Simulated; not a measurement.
# Two runs on Ge

System: Ge (Cmcm, 6 atoms in the cell).
Method of run 1: DFT PBE, scalar-relativistic, plane waves, PAW, no spin polarisation.

The structure was made by a generator, so it may or may not be a known phase. Text and figures count atoms from 1; the logs count them from 0 in places.

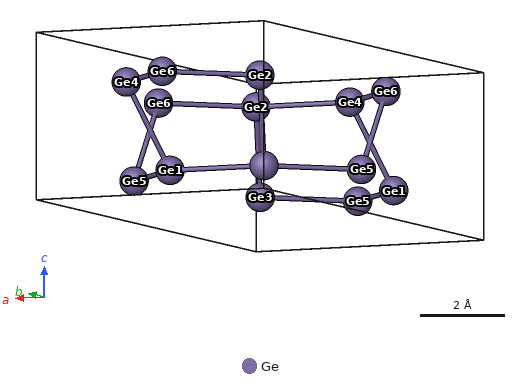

Fig. 1: The input geometry (ball-and-stick view of the cell 2 times as large as that of the calculation, set on its symmetry axes, seen at an oblique angle; atoms are numbered from 1 in the order of the input). Near neighbours in the crystal (not all of them lie inside the picture): Ge has 4 Ge at 2.44 to 2.49 Å.

## Input, run 1
```yaml
crystal:
  lattice:
    - [2.9922762598, -6.2384811323, 0.0]
    - [2.9922762598, 6.2384811323, 0.0]
    - [0.0, 0.0, 4.0232978051]
  atoms:
    - { symbol: Ge, position: [0.011228, 0.401893, 0.25] }
    - { symbol: Ge, position: [0.401893, 0.011228, 0.75] }
    - { symbol: Ge, position: [0.598107, 0.988772, 0.25] }
    - { symbol: Ge, position: [0.988772, 0.598107, 0.75] }
    - { symbol: Ge, position: [0.444394, 0.555606, 0.25] }
    - { symbol: Ge, position: [0.555606, 0.444394, 0.75] }
basis:
  ecutwfc: 420
kpoints:
  mp_grid: { grid: [8, 8, 10] }
hamiltonian:
  xc: pbe
scf:
  occupations: { method: gaussian, width: 0.1 }
output:
  forces: true
  stress: true
  eigenvalues: true
  write_density: true
  write_potential: true
  elf: true
  volumetric_format: npy
relax:
  adjacent_minimum: "off"
  f_tol: 0.01
  max_steps: 30
  cell: { stress_tol: 0.1, fix: [volume] }
```

Command:
```bash
dft run input.yaml --threads 4 --pin off --max-ram 8192MiB --backend cpu --events-out ev --progress --plain --runs-dir out
```

Hardware: 4 threads of Arm Neoverse V2, 24 GiB of memory available, shared host.

## Output, shortened to warnings, some set-up lines, iterations and results (run 1)
```
Basis set: ecut = 420 eV, 2951 PW (Γ), exchange–correlation on 96×96×54 points (8 copies of the dense FFT grid, shifted against one another)
Symmetry: 8 space group operations
k-points: 126 of 640
Initial density: superposition of atomic densities (neutral atoms: chi_scale 0, normalization atom), corrected by the library's trained network
[...]
SCF iter   1: F=—  HF=-25769.352972 eV  |F-HF|=—  |Δ(HF+E_count)|=         —  Δρ=1.44e-3  dr2=3.24e-3  ethr=1.77e-3  ⟨swp⟩=6.2  Hψ=22755  notcnv=0  defer=2
SCF iter   2: F=—  HF=-25769.350563 eV  |F-HF|=—  |Δ(HF+E_count)|=   2.41e-3  Δρ=9.13e-4  dr2=1.01e-3  ethr=3.86e-6  ⟨swp⟩=2.0  Hψ=12662  notcnv=0  defer=3
SCF iter   3: F=—  HF=-25769.350501 eV  |F-HF|=—  |Δ(HF+E_count)|=   6.24e-5  Δρ=3.75e-4  dr2=1.97e-4  ethr=1.20e-6  ⟨swp⟩=2.0  Hψ=11357  notcnv=0  defer=3
SCF iter   4: F=—  HF=-25769.350705 eV  |F-HF|=—  |Δ(HF+E_count)|=   2.04e-4  Δρ=1.38e-4  dr2=2.34e-5  ethr=2.34e-7  ⟨swp⟩=2.0  Hψ=7663  notcnv=0  defer=3
SCF iter   5: F=—  HF=-25769.350745 eV  |F-HF|=—  |Δ(HF+E_count)|=   4.01e-5  Δρ=2.79e-5  dr2=2.36e-6  ethr=2.78e-8  ⟨swp⟩=2.0  Hψ=11360  notcnv=0  defer=3
[... 19 lines ...]
SCF iter   3: F=—  HF=-25769.352005 eV  |F-HF|=—  |Δ(HF+E_count)|=   7.58e-6  Δρ=4.02e-6  dr2=7.04e-9  ethr=3.13e-11  ⟨swp⟩=2.1  Hψ=10485  notcnv=0
SCF iter   4: F=—  HF=-25769.352006 eV  |F-HF|=—  |Δ(HF+E_count)|=   1.19e-6  Δρ=6.63e-7  dr2=2.84e-10  ethr=8.39e-12  ⟨swp⟩=2.3  Hψ=9256  notcnv=0
SCF iter   5: F=-25769.352006 eV  HF=-25769.352006 eV  |F-HF|=2.15e-8  |Δ(HF+E_count)|=   8.91e-9  Δρ=5.05e-7  dr2=5.08e-11  ethr=1.00e-12  ⟨swp⟩=6.8  Hψ=30723  notcnv=0
SCF 4 converged in 5 iterations: F = -25769.352006 eV  dr2 = 5.08e-11
relax step   4: F+E_penalty+E_count = -25769.35200600 eV  Δ(F+E_penalty+E_count) = -3.559e-6 eV  max|allowed force component| = 1.549e-3 eV/Å  Δτ_max = 0.0000 Å  P = +1.685 …
basis re-selected at this cell: Δ(F+E_penalty+E_count) = -3.559e-6 eV, ΔP = -0.000 GPa vs the last step (what re-selecting the basis moved, of the pressure what is left beyond the Pulay correction that the steps carried, after the strain that the cell walked since its last selection, with what the …
SCF converged after 5 iterations
Free energy (F): -25769.352006 eV
Harris-Foulkes:  -25769.352006 eV  (|F-HF|=2.15e-8)
Internal energy: -25769.351846 eV  (E = F + TS)
E sigma→0 (E₀):  -25769.351926 eV
Entropy (-TS):   -0.000160 eV (-0.027 meV/atom)
Fermi energy:    7.254216 eV
--- Per-component energies (eV) ---
  E_band       = -996.034976
  E_kinetic    = 667.262240
  E_local      = -16269.871411  (includes V_loc(G=0)·N_el)
  E_nonlocal   = 2510.025468
  E_hartree    = 7179.474587
  E_xc         = -452.628006
  E_vxc        = -386.546848  (∫ρ·V_xc dr)
  E_paw        = -12118.285469  (= ΣΔE_a)
  E_vpaw       = -1875.855848  (= ΣTr[D̂ρ^β])
  E_aug_tail   = 0.001881  (compensation charges beyond the density's cutoff)
  E_ewald      = -7285.331135
  E_smearing   = -0.000160  (= −TS)
  E_closure    = -0.000000  (closes the sum)
  Σ components = -25769.352006   (vs F -25769.352006, Δ=0.00e0)
--- Forces (eV/Å), atoms counted from 1 ---
  atom   1  Ge     0.00154927    -0.00014483     0.00000000
  atom   2  Ge     0.00154927     0.00014483     0.00000000
  atom   3  Ge    -0.00154927    -0.00014483     0.00000000
  atom   4  Ge    -0.00154927     0.00014483     0.00000000
  atom   5  Ge     0.00000000    -0.00091890     0.00000000
  atom   6  Ge     0.00000000     0.00091890     0.00000000
  max |Σ_I F_I| component: 0.00e0 eV/Å
--- Stress (GPa, compression-positive) ---
        1.688357       0.000000       0.000000
        0.000000       1.673467       0.000000
        0.000000       0.000000       1.694029
  P = ⅓ Tr σ = 1.6853 GPa (16.853 kbar)
--- Relaxed structure (3 steps of the walk, 3 accepted, 1 SCFs on fresh bases) ---
  F+E_penalty+E_count = -25769.35200600 eV   max|allowed force component| = 1.549e-3 eV/Å   (the final SCF, on the basis selected at the relaxed cell)
  cell:  # Å, volume = 150.2079 Å³
    - [2.9978404199784863, -6.229006794042174, 0.0]
    - [2.9978404199784863, 6.229006794042174, 0.0]
    - [0.0, 0.0, 4.0219384285700155]
  atoms:
[...]
```

The input of run 2 differs as follows (lines with − go, lines with + come):
```diff
-  xc: pbe
+  xc: rpbe
+  n_extra_bands: 16
-  write_density: true
-  write_potential: true
-  elf: true
-  volumetric_format: npy
```

How does run 2 compare with run 1?

The total energies belong to different methods, so their difference says nothing on which is more stable or more accurate. The gap on the mesh goes from 0.19 to 0.25 eV. The pressure goes from 1.69 to 3.23 GPa. The functional changes from PBE to RPBE. Along LDA, PBEsol, PBE and RPBE the binding weakens and the preferred volume grows, so the same cell is under more pressure with the later ones. The number of SCF iterations is the same.

## Output, shortened to warnings, some set-up lines, iterations and results (run 2)
```
Basis set: ecut = 420 eV, 2951 PW (Γ), exchange–correlation on 96×96×54 points (8 copies of the dense FFT grid, shifted against one another)
Symmetry: 8 space group operations
k-points: 126 of 640
Initial density: superposition of atomic densities (neutral atoms: chi_scale 0, normalization atom), corrected by the library's trained network
[...]
SCF iter   1: F=—  HF=-25803.720332 eV  |F-HF|=—  |Δ(HF+E_count)|=         —  Δρ=2.79e-3  dr2=5.81e-3  ethr=1.77e-3  ⟨swp⟩=5.4  Hψ=26816  notcnv=0  defer=258
SCF iter   2: F=—  HF=-25803.718228 eV  |F-HF|=—  |Δ(HF+E_count)|=   2.10e-3  Δρ=1.15e-3  dr2=2.03e-3  ethr=6.92e-6  ⟨swp⟩=2.0  Hψ=13677  notcnv=0  defer=369
SCF iter   3: F=—  HF=-25803.718369 eV  |F-HF|=—  |Δ(HF+E_count)|=   1.41e-4  Δρ=6.81e-4  dr2=6.75e-4  ethr=2.42e-6  ⟨swp⟩=2.0  Hψ=11210  notcnv=0  defer=369
SCF iter   4: F=—  HF=-25803.719094 eV  |F-HF|=—  |Δ(HF+E_count)|=   7.25e-4  Δρ=2.04e-4  dr2=6.66e-5  ethr=8.04e-7  ⟨swp⟩=2.0  Hψ=7617  notcnv=0  defer=369
SCF iter   5: F=—  HF=-25803.719243 eV  |F-HF|=—  |Δ(HF+E_count)|=   1.49e-4  Δρ=4.23e-5  dr2=5.73e-6  ethr=7.93e-8  ⟨swp⟩=2.1  Hψ=11414  notcnv=0  defer=369
[... 19 lines ...]
SCF iter   3: F=—  HF=-25803.721532 eV  |F-HF|=—  |Δ(HF+E_count)|=   1.42e-5  Δρ=4.31e-6  dr2=1.05e-8  ethr=4.58e-11  ⟨swp⟩=2.9  Hψ=11778  notcnv=0
SCF iter   4: F=—  HF=-25803.721534 eV  |F-HF|=—  |Δ(HF+E_count)|=   2.10e-6  Δρ=7.84e-7  dr2=3.44e-10  ethr=1.25e-11  ⟨swp⟩=2.0  Hψ=8811  notcnv=0
SCF iter   5: F=-25803.721535 eV  HF=-25803.721535 eV  |F-HF|=3.45e-8  |Δ(HF+E_count)|=   4.17e-8  Δρ=4.97e-7  dr2=6.81e-11  ethr=1.00e-12  ⟨swp⟩=5.8  Hψ=26122  notcnv=0
SCF 4 converged in 5 iterations: F = -25803.721535 eV  dr2 = 6.81e-11
relax step   4: F+E_penalty+E_count = -25803.72153454 eV  Δ(F+E_penalty+E_count) = -4.143e-6 eV  max|allowed force component| = 1.529e-3 eV/Å  Δτ_max = 0.0000 Å  P = +3.231 …
basis re-selected at this cell: Δ(F+E_penalty+E_count) = -4.143e-6 eV, ΔP = -0.000 GPa vs the last step (what re-selecting the basis moved, of the pressure what is left beyond the Pulay correction that the steps carried, after the strain that the cell walked since its last selection, with what the …
SCF converged after 5 iterations
Free energy (F): -25803.721535 eV
Harris-Foulkes:  -25803.721535 eV  (|F-HF|=3.45e-8)
Internal energy: -25803.721455 eV  (E = F + TS)
E sigma→0 (E₀):  -25803.721495 eV
Entropy (-TS):   -0.000080 eV (-0.013 meV/atom)
Fermi energy:    7.407759 eV
--- Per-component energies (eV) ---
  E_band       = -984.938977
  E_kinetic    = 666.304429
  E_local      = -16260.975173  (includes V_loc(G=0)·N_el)
  E_nonlocal   = 2507.339042
  E_hartree    = 7177.304092
  E_xc         = -452.941024
  E_vxc        = -385.423833  (∫ρ·V_xc dr)
  E_paw        = -12151.027495  (= ΣΔE_a)
  E_vpaw       = -1866.793864  (= ΣTr[D̂ρ^β])
  E_aug_tail   = 0.001935  (compensation charges beyond the density's cutoff)
  E_ewald      = -7288.635824
  E_core_change = -1.091439  (= ΣΔE_core)
  E_smearing   = -0.000080  (= −TS)
  E_closure    = -0.000000  (closes the sum)
  Σ components = -25803.721535   (vs F -25803.721535, Δ=0.00e0)
--- Forces (eV/Å), atoms counted from 1 ---
  atom   1  Ge     0.00152870     0.00027205    -0.00000000
  atom   2  Ge     0.00152870    -0.00027205    -0.00000000
  atom   3  Ge    -0.00152870     0.00027205     0.00000000
  atom   4  Ge    -0.00152870    -0.00027205     0.00000000
  atom   5  Ge     0.00000000    -0.00006768     0.00000000
  atom   6  Ge     0.00000000     0.00006768    -0.00000000
  max |Σ_I F_I| component: 8.67e-19 eV/Å
--- Stress (GPa, compression-positive) ---
        3.235856       0.000000       0.000000
        0.000000       3.216362       0.000000
        0.000000       0.000000       3.241665
  P = ⅓ Tr σ = 3.2313 GPa (32.313 kbar)
--- Relaxed structure (3 steps of the walk, 3 accepted, 1 SCFs on fresh bases) ---
  F+E_penalty+E_count = -25803.72153454 eV   max|allowed force component| = 1.529e-3 eV/Å   (the final SCF, on the basis selected at the relaxed cell)
  cell:  # Å, volume = 150.2079 Å³
    - [2.998764123815933, -6.225808526857869, 0.0]
    - [2.998764123815933, 6.225808526857869, 0.0]
    - [0.0, 0.0, 4.022765036366005]
  atoms:
[...]
```

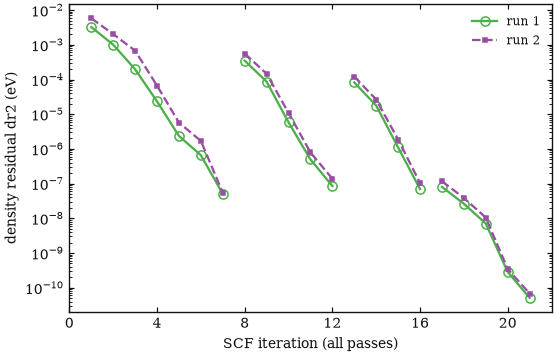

Fig. 2: Convergence of the two runs: density residual dr2 against the SCF iteration. A break in a curve parts two SCF passes. Run 1 takes 21 iterations in all, and run 2 takes 21.

## The two runs side by side

```csv
quantity,run 1,run 2
outcome,converged,converged
free energy per atom (eV),−4294.8920,−4300.6203
gap on the mesh (eV),0.19,0.25
pressure (GPa),1.69,3.23
largest force (eV/Å),0.002,0.002
SCF iterations,21,21
irreducible k-points,126,126
wall time (shared host),54 s,54 s
```
